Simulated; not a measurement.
Geometry relaxation, with input and output: CeIrSi (part 2 of 2)

The same run, continued: CeIrSi (P4/nmm, 6 atoms in the cell); DFT with r2SCAN, PAW plane waves, no spin polarisation; cutoff 500 eV, 6×6×4 k-mesh, Fermi–Dirac smearing. The structure is a generated one, with these elements put on the sites of a known structure type; it need not be a known phase.

Geometry of the input (Å; fractional positions):
```
4.2260  0.0000  0.0000
0.0000  4.2260  0.0000
0.0000  0.0000  7.0548
Ce 0.2500  0.2500  0.6790
Ce 0.7500  0.7500  0.3210
Si 0.2500  0.2500  0.1750
Si 0.7500  0.7500  0.8250
Ir 0.7500  0.2500  0.0000
Ir 0.2500  0.7500  0.0000
```

**Output, continued**
```
SCF iter   1: F=-38360.351492 eV  HF=-38360.366328 eV  |F-HF|=1.48e-2  |Δ(HF+E_count)|=         —  Δρ=2.52e-3  dr2=3.16e-2  dr2_τ=5.42e-2  ethr=6.99e-4  ⟨swp⟩=2.1  Hψ=2626  notcnv=0
preconditioner: auto → Kerker (q_TF=auto, 2.450 Å⁻¹)  [metal: Δε(μ)=0.008 eV  Ē_g=8.844 eV  σ=0.100 eV  W_gap=0.02  n_scr=36 (ndim 8)  ℏωp=22.4 eV  f_vac=0.002  D(μ)=13.31/eV (n_scr^D=176)]
SCF iter   2: F=-38360.359851 eV  HF=-38360.378622 eV  |F-HF|=1.88e-2  |Δ(HF+E_count)|=   1.23e-2  Δρ=3.74e-3  dr2=2.20e-2  dr2_τ=8.04e-4  ethr=4.79e-5  ⟨swp⟩=2.2  Hψ=2780  notcnv=0
SCF iter   3: F=-38360.372466 eV  HF=-38360.377514 eV  |F-HF|=5.05e-3  |Δ(HF+E_count)|=   1.11e-3  Δρ=1.25e-3  dr2=6.40e-3  dr2_τ=1.28e-4  ethr=3.33e-5  ⟨swp⟩=1.5  Hψ=1729  notcnv=0
SCF iter   4: F=-38360.375297 eV  HF=-38360.377313 eV  |F-HF|=2.02e-3  |Δ(HF+E_count)|=   2.01e-4  Δρ=6.07e-4  dr2=2.64e-3  dr2_τ=3.13e-5  ethr=9.69e-6  ⟨swp⟩=1.0  Hψ=1680  notcnv=0
SCF iter   5: F=-38360.376886 eV  HF=-38360.377043 eV  |F-HF|=1.56e-4  |Δ(HF+E_count)|=   2.71e-4  Δρ=2.36e-4  dr2=2.54e-4  dr2_τ=1.69e-6  ethr=4.00e-6  ⟨swp⟩=1.8  Hψ=1735  notcnv=0
SCF iter   6: F=-38360.377010 eV  HF=-38360.377029 eV  |F-HF|=1.92e-5  |Δ(HF+E_count)|=   1.35e-5  Δρ=1.32e-4  dr2=3.03e-5  dr2_τ=1.40e-6  ethr=3.84e-7  ⟨swp⟩=2.2  Hψ=2004  notcnv=0
SCF iter   7: F=-38360.377027 eV  HF=-38360.377031 eV  |F-HF|=3.72e-6  |Δ(HF+E_count)|=   1.90e-6  Δρ=6.71e-5  dr2=6.89e-6  dr2_τ=5.76e-8  ethr=4.58e-8  ⟨swp⟩=1.3  Hψ=1791  notcnv=0
SCF iter   8: F=-38360.377032 eV  HF=-38360.377032 eV  |F-HF|=5.49e-8  |Δ(HF+E_count)|=   6.93e-7  Δρ=1.26e-5  dr2=1.93e-7  dr2_τ=1.37e-8  ethr=1.47e-9  ⟨swp⟩=8.2  Hψ=11690  notcnv=0
SCF 5 converged in 8 iterations: F = -38360.377032 eV  dr2 = 1.93e-7
relax step   4: F+E_penalty+E_count = -38360.37703180 eV  Δ(F+E_penalty+E_count) = -3.866e-3 eV  max|allowed force component| = 5.628e-3 eV/Å  Δτ_max = 0.0183 Å  (8 SCF iters, dr2 threshold 9.73e-7 eV, accepted)
iter 1 solved again at ethr=2.92e-10 eV; its pass at ethr=3.10e-3 eV (dr2=1.93e-7 eV) is discarded
SCF iter   1: F=-38360.377032 eV  HF=-38360.377032 eV  |F-HF|=5.53e-8  |Δ(HF+E_count)|=         —  Δρ=1.26e-5  dr2=1.93e-7  dr2_τ=1.37e-8  ethr=2.92e-10  ⟨swp⟩=1.0  Hψ=3960  notcnv=0
preconditioner: auto → Kerker (q_TF=auto, 2.450 Å⁻¹)  [metal: Δε(μ)=0.007 eV  Ē_g=8.819 eV  σ=0.100 eV  W_gap=0.02  n_scr=36 (ndim 8)  ℏωp=22.4 eV  f_vac=0.002  D(μ)=13.22/eV (n_scr^D=176)]
SCF iter   2: F=-38360.377032 eV  HF=-38360.377032 eV  |F-HF|=1.41e-8  |Δ(HF+E_count)|=   6.18e-8  Δρ=1.09e-5  dr2=1.70e-7  dr2_τ=5.10e-9  ethr=2.92e-10  ⟨swp⟩=1.7  Hψ=1607  notcnv=0
SCF iter   3: F=-38360.377031 eV  HF=-38360.377032 eV  |F-HF|=6.46e-7  |Δ(HF+E_count)|=   7.34e-8  Δρ=2.20e-5  dr2=7.31e-7  dr2_τ=7.67e-9  ethr=2.57e-10  ⟨swp⟩=2.1  Hψ=2335  notcnv=0  recentre
SCF iter   4: F=-38360.377032 eV  HF=-38360.377032 eV  |F-HF|=3.20e-9  |Δ(HF+E_count)|=   7.80e-9  Δρ=4.22e-6  dr2=3.37e-8  dr2_τ=2.12e-10  ethr=1.52e-10  ⟨swp⟩=6.9  Hψ=9929  notcnv=0
SCF 6 converged in 4 iterations: F = -38360.377032 eV  dr2 = 3.37e-8
relax step   5: F+E_penalty+E_count = -38360.37703187 eV  Δ(F+E_penalty+E_count) = -6.933e-8 eV  max|allowed force component| = 5.760e-3 eV/Å  Δτ_max = 0.0000 Å  (4 SCF iters, accepted)
iter 1 solved again at ethr=5.11e-11 eV; its pass at ethr=3.10e-3 eV (dr2=3.38e-8 eV) is discarded
SCF iter   1: F=-38360.377032 eV  HF=-38360.377032 eV  |F-HF|=3.20e-9  |Δ(HF+E_count)|=         —  Δρ=4.22e-6  dr2=3.37e-8  dr2_τ=2.12e-10  ethr=5.11e-11  ⟨swp⟩=1.0  Hψ=5352  notcnv=0
preconditioner: auto → Kerker (q_TF=auto, 2.450 Å⁻¹)  [metal: Δε(μ)=0.007 eV  Ē_g=8.819 eV  σ=0.100 eV  W_gap=0.02  n_scr=36 (ndim 8)  ℏωp=22.4 eV  f_vac=0.002  D(μ)=13.23/eV (n_scr^D=176)]
SCF iter   2: F=-38360.377032 eV  HF=-38360.377032 eV  |F-HF|=7.98e-8  |Δ(HF+E_count)|=   8.15e-9  Δρ=7.42e-6  dr2=9.58e-8  dr2_τ=1.09e-9  ethr=5.10e-11  ⟨swp⟩=7.0  Hψ=8834  notcnv=0
SCF 7 converged in 2 iterations: F = -38360.377032 eV  dr2 = 9.58e-8
```

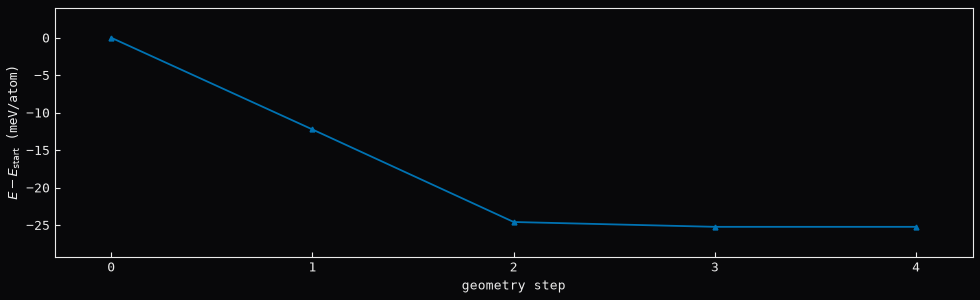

Progress of the relaxation, step by step (the first geometry is step 0 here and step 1 in the log).

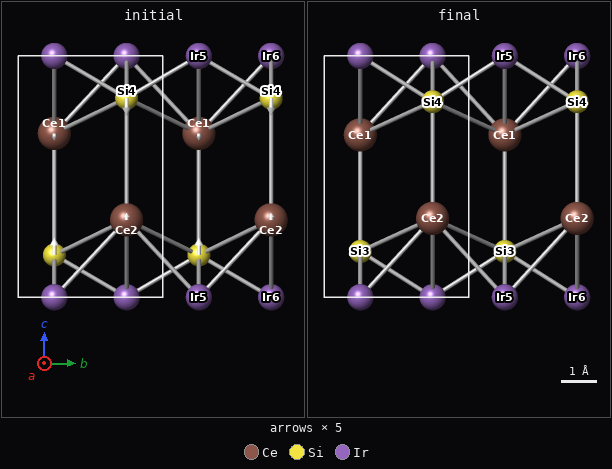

Before (left) and after (right) the relaxation, at one scale (ball-and-stick view of the cell of the calculation, repeated 1 × 2 × 1, along the a axis). The white arrows give the displacements, magnified 5 times. After 4 geometry steps the energy has fallen by 25.2 meV per atom. Largest force component: 1.2 eV/Å at the start, 0.0058 eV/Å at the end. The largest moves, 0.10 Å, are those of Si3 and Si4. By element the largest moves are Si 0.10 Å, Ce 0.04 Å. Ir stays in place. The cell doesn't change. Among the contacts that change: Ce1–Si3 3.556 → 3.410 Å, Si3–Ir5 2.447 → 2.501 Å, Ce1–Ir5 3.097 → 3.128 Å, Ce1–Si4 3.161 → 3.141 Å. The space group stays P4/nmm (No. 129). (Atoms are counted from 1 in the order of the input.)

```
SCF converged after 2 iterations
Free energy (F): -38360.377032 eV
Harris-Foulkes:  -38360.377032 eV  (|F-HF|=7.98e-8)
Internal energy: -38359.950407 eV  (E = F + TS)
E sigma→0 (E₀):  -38360.163719 eV
Entropy (-TS):   -0.426625 eV (-71.104 meV/atom)
Fermi energy:    14.835115 eV
--- Per-component energies (eV) ---
  E_band       = -508.265915
  E_kinetic    = 2074.535492
  E_local      = -5933.968910  (includes V_loc(G=0)·N_el)
  E_nonlocal   = 98.984004
  E_hartree    = 2445.871994
  E_xc         = -1055.489685
  E_vxc        = -1327.071584  (∫ρ·V_xc dr)
  E_paw        = -30526.878741  (= ΣΔE_a)
  E_vpaw       = -388.229742  (= ΣTr[D̂ρ^β])
  E_aug_tail   = -0.000048  (compensation charges beyond the density's cutoff)
  E_vtau       = 75.747912  (kinetic-family band-sum trace: ∫τ·v_τ [+ j·A + Jᵃ·Aᵃ] dr)
  E_ewald      = -5462.382613
  E_core_change = -0.621900  (= ΣΔE_core)
  E_smearing   = -0.426625  (= −TS)
  E_closure    = -0.000000  (closes the sum)
  Σ components = -38360.377032   (vs F -38360.377032, Δ=0.00e0)
--- Forces (eV/Å), atoms counted from 1 ---
  atom   1  Ce     0.00000000     0.00000000     0.00574904
  atom   2  Ce    -0.00000000     0.00000000    -0.00574904
  atom   3  Si     0.00000000     0.00000000     0.00286107
  atom   4  Si    -0.00000000     0.00000000    -0.00286107
  atom   5  Ir     0.00000000     0.00000000     0.00000000
  atom   6  Ir    -0.00000000     0.00000000    -0.00000000
  max |Σ_I F_I| component: 1.73e-18 eV/Å
--- Stress (GPa, compression-positive) ---
       -9.240320      -0.000000       0.000000
       -0.000000      -9.240320       0.000000
        0.000000       0.000000      -2.690170
  P = ⅓ Tr σ = -7.0569 GPa (-70.569 kbar)
--- Band table (eV; the first three rows and the last of 30) ---
  k-point 0: bands = ["-79.7951", "-79.7820", "-36.2104", "-36.2104", "-36.0582", "-36.0582", "-35.9421", "-35.9072", "-21.1479", "-21.0690", "-3.8136", "-3.5376", "-3.5376", "-3.4430", "-3.3382", "-3.3382", "3.8046", "5.5313", "8.9318", "9.4510", "9.4853", "9.4853", "9.9052", "10.9958", "11.5700", "11.5700", "13.2638", "13.4541", "13.4645", "13.4645", "14.3925", "14.5774", "14.6258", "14.8931", "14.8931", "14.9546", "15.3036", "15.3163", "15.3163", "15.4424", "15.4424", "15.4488", "15.5425", "15.6194", "15.6194", "15.6829", "15.6897", "15.9073", "17.1877", "17.3896", "17.8206", "17.8206"]
  k-point 1: bands = ["-79.7951", "-79.7820", "-36.2104", "-36.2104", "-36.0581", "-36.0581", "-35.9421", "-35.9072", "-21.1457", "-21.0712", "-3.7802", "-3.5433", "-3.5433", "-3.4888", "-3.3322", "-3.3322", "3.9272", "5.5380", "8.8680", "9.4517", "9.4951", "9.4951", "9.5379", "11.0777", "11.5569", "11.5569", "13.2094", "13.2615", "13.4702", "13.4702", "13.9467", "14.8336", "14.9178", "14.9457", "14.9457", "14.9546", "15.2492", "15.2492", "15.4141", "15.4205", "15.4301", "15.4301", "15.4528", "15.6014", "15.6656", "15.6656", "15.7282", "16.4323", "17.1186", "17.2708", "17.2708", "17.8573"]
  k-point 2: bands = ["-79.7951", "-79.7820", "-36.2104", "-36.2104", "-36.0581", "-36.0581", "-35.9421", "-35.9072", "-21.1434", "-21.0735", "-3.7318", "-3.5495", "-3.5487", "-3.5487", "-3.3266", "-3.3266", "4.0638", "5.5319", "8.8930", "9.1168", "9.4524", "9.5051", "9.5051", "11.1719", "11.5414", "11.5414", "13.0461", "13.2548", "13.4875", "13.4875", "13.5872", "14.9546", "14.9848", "15.0286", "15.0286", "15.0746", "15.1372", "15.1372", "15.3845", "15.4040", "15.4212", "15.4212", "15.5058", "15.6528", "15.7114", "15.7114", "15.9222", "16.7152", "16.9261", "16.9261", "16.9325", "18.4416"]
  k-point 29: bands = ["-79.7885", "-79.7885", "-36.2298", "-36.2298", "-36.0434", "-36.0434", "-35.9239", "-35.9239", "-21.0816", "-21.0816", "-3.8013", "-3.8013", "-3.5555", "-3.5555", "-3.5245", "-3.5245", "5.8570", "5.8570", "7.9539", "7.9539", "10.9670", "10.9670", "11.2025", "11.2025", "11.5316", "11.5316", "12.1399", "12.1399", "12.5659", "12.5659", "13.4121", "13.4121", "15.0370", "15.0370", "15.1210", "15.1210", "15.3305", "15.3305", "15.3682", "15.3682", "15.4225", "15.4225", "15.4316", "15.4316", "15.5038", "15.5038", "15.5194", "15.5194", "15.5213", "15.5213", "19.0878", "19.0878"]
--- Relaxed structure (5 steps of the walk, 5 accepted, 0 SCFs on fresh bases) ---
  F+E_penalty+E_count = -38360.37703187 eV   max|allowed force component| = 5.760e-3 eV/Å
  atoms:
    - { symbol: Ce, position: [0.24999999999999997, 0.24999999999999997, 0.6730981531161327] }
    - { symbol: Ce, position: [0.7499999999999999, 0.7499999999999999, 0.3269018468838675] }
    - { symbol: Si, position: [0.24999999999999997, 0.24999999999999997, 0.18968049427860242] }
    - { symbol: Si, position: [0.7499999999999999, 0.7499999999999999, 0.8103195057213975] }
    - { symbol: Ir, position: [0.7499999999999999, 0.24999999999999997, 3.2785626417535696e-19] }
    - { symbol: Ir, position: [0.24999999999999997, 0.7499999999999999, 3.2785626417535696e-19] }
--- Löwdin populations: 6 sites ---
  site symbol       q [e]
     0     Ce     11.9469
     1     Ce     11.9469
     2     Si      4.2162
     3     Si      4.2162
     4     Ir     16.5960
     5     Ir     16.5960
  spilling = 0.007301 (of n_electrons = 66.000000)
--- Bader charges: 6 sites ---
  site symbol  charge [e]  shift [e]
     0     Ce      1.2906     0.0000
     1     Ce      1.2906     0.0000
     2     Si     -0.0029     0.0068
     3     Si     -0.0029     0.0068
     4     Ir     -1.2877     0.0068
     5     Ir     -1.2877     0.0068
  estimated error of the sums over rays = 6.6e-4 e
```

**Trajectory as extended XYZ (Å, eV, eV/Å), 5 frames, from step=1 to step=5**
```
6
Lattice="4.2260 0.0000 0.0000 0.0000 4.2260 0.0000 0.0000 0.0000 7.0548" Properties=species:S:1:pos:R:3:forces:R:3 step=1 energy=-38360.22567
Ce    1.0565    1.0565    4.7902    0.0000   0.0000  -0.5441
Ce    3.1695    3.1695    2.2646    0.0000   0.0000   0.5441
Si    1.0565    1.0565    1.2346    0.0000   0.0000   1.2461
Si    3.1695    3.1695    5.8202    0.0000   0.0000  -1.2461
Ir    3.1695    1.0565    0.0000    0.0000   0.0000   0.0000
Ir    1.0565    3.1695    0.0000    0.0000   0.0000   0.0000
6
Lattice="4.2260 0.0000 0.0000 0.0000 4.2260 0.0000 0.0000 0.0000 7.0548" Properties=species:S:1:pos:R:3:forces:R:3 step=2 energy=-38360.29910
Ce    1.0565    1.0565    4.6469    0.0000   0.0000   0.7203
Ce    3.1695    3.1695    2.4079    0.0000   0.0000  -0.7203
Si    1.0565    1.0565    1.3450    0.0000   0.0000  -0.3516
Si    3.1695    3.1695    5.7098    0.0000   0.0000   0.3516
Ir    3.1695    1.0565    0.0000    0.0000   0.0000   0.0000
Ir    1.0565    3.1695    0.0000    0.0000   0.0000   0.0000
6
Lattice="4.2260 0.0000 0.0000 0.0000 4.2260 0.0000 0.0000 0.0000 7.0548" Properties=species:S:1:pos:R:3:forces:R:3 step=3 energy=-38360.37317
Ce    1.0565    1.0565    4.7303    0.0000   0.0000   0.0977
Ce    3.1695    3.1695    2.3246    0.0000   0.0000  -0.0977
Si    1.0565    1.0565    1.3224    0.0000   0.0000   0.1247
Si    3.1695    3.1695    5.7325    0.0000   0.0000  -0.1247
Ir    3.1695    1.0565    0.0000    0.0000   0.0000   0.0000
Ir    1.0565    3.1695    0.0000    0.0000   0.0000   0.0000
6
Lattice="4.2260 0.0000 0.0000 0.0000 4.2260 0.0000 0.0000 0.0000 7.0548" Properties=species:S:1:pos:R:3:forces:R:3 step=4 energy=-38360.37703
Ce    1.0565    1.0565    4.7486    0.0000   0.0000   0.0056
Ce    3.1695    3.1695    2.3062    0.0000   0.0000  -0.0056
Si    1.0565    1.0565    1.3382    0.0000   0.0000   0.0028
Si    3.1695    3.1695    5.7167    0.0000   0.0000  -0.0028
Ir    3.1695    1.0565    0.0000    0.0000   0.0000   0.0000
Ir    1.0565    3.1695    0.0000    0.0000   0.0000   0.0000
6
Lattice="4.2260 0.0000 0.0000 0.0000 4.2260 0.0000 0.0000 0.0000 7.0548" Properties=species:S:1:pos:R:3:forces:R:3 step=5 energy=-38360.37703
Ce    1.0565    1.0565    4.7486    0.0000   0.0000   0.0058
Ce    3.1695    3.1695    2.3062    0.0000   0.0000  -0.0058
Si    1.0565    1.0565    1.3382    0.0000   0.0000   0.0028
Si    3.1695    3.1695    5.7167    0.0000   0.0000  -0.0028
Ir    3.1695    1.0565    0.0000    0.0000   0.0000   0.0000
Ir    1.0565    3.1695    0.0000    0.0000   0.0000   0.0000
```

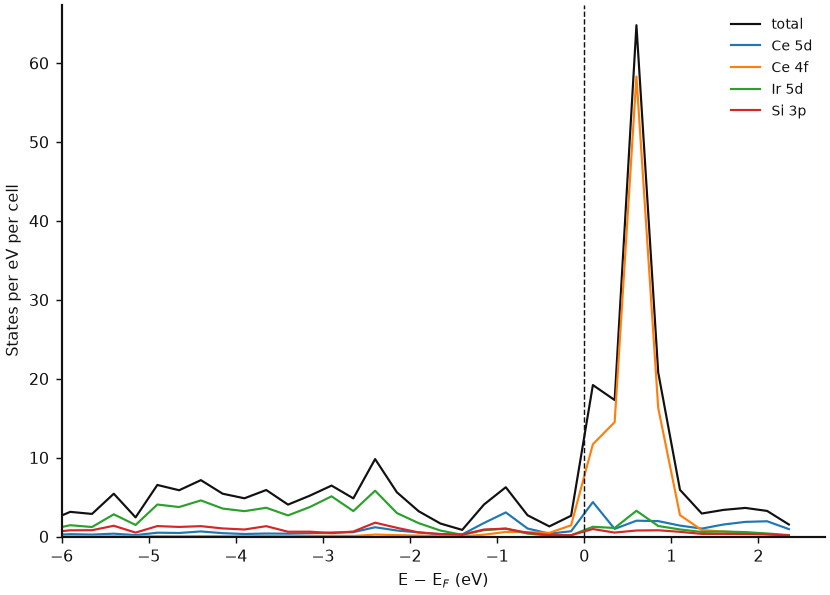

Density of states (projected on Löwdin-orthogonalised atomic shells), with energies from the Fermi level. There are states at the Fermi level: a metal at this level of theory.

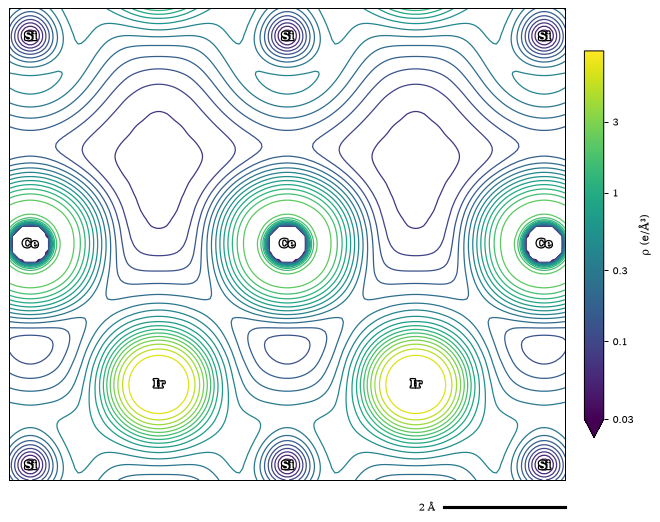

Valence charge density (pseudo) on the (010) plane of the conventional cell. The plane passes through Ce, Si and Ir nuclei. Si–Ir (2.50 Å): ρ at the midpoint is about 0.52 e/Å³. Ce–Ir (3.13 Å): ρ is about 0.24 e/Å³ halfway. Ce–Si (3.41 Å): ρ is about 0.14 e/Å³ halfway. Away from the nuclei the density in this plane falls to 0.07 e/Å³ at its lowest. In a PAW calculation such maps are meaningful between the atoms, not at the nuclei.

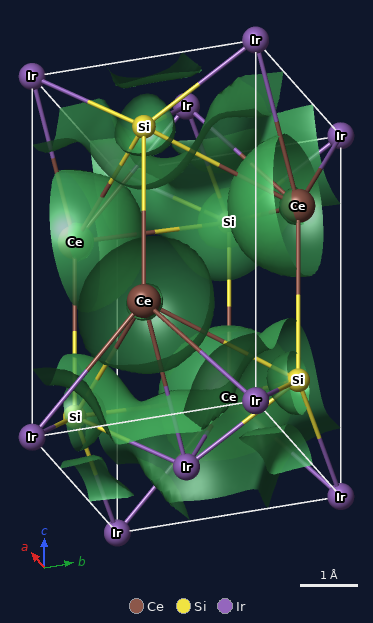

Isosurface of the valence charge density (pseudo) at 0.3 e/Å³ (green), seen at an oblique angle. Sticks mark near contacts. The outline is the cell set on symmetry axes. At this value the density is joined into sheets; it holds about 85 % of the electrons treated as valence (semicore included). It is pinched off along the Ce–Ir (3.13 Å), Ce–Si (3.14 Å) and Ce–Si (3.41 Å) contacts. On the grid the lowest density along these lines, outside the cores, is 0.43 e/Å³ (Si–Ir, 2.50 Å), 0.23 e/Å³ (Ce–Ir, 3.13 Å), 0.16 e/Å³ (Ce–Si, 3.14 Å) and 0.14 e/Å³ (Ce–Si, 3.41 Å).

Time and hardware: the run behind this (6 atoms in its input) needed 4 min on 2 threads of Arm Neoverse N1. The command was `dft run input.yaml --threads 2 --pin off --max-ram 3584MiB --backend cpu --events-out ev --progress --plain --runs-dir out`. The host was shared, so the time is rough. The program was a development build.
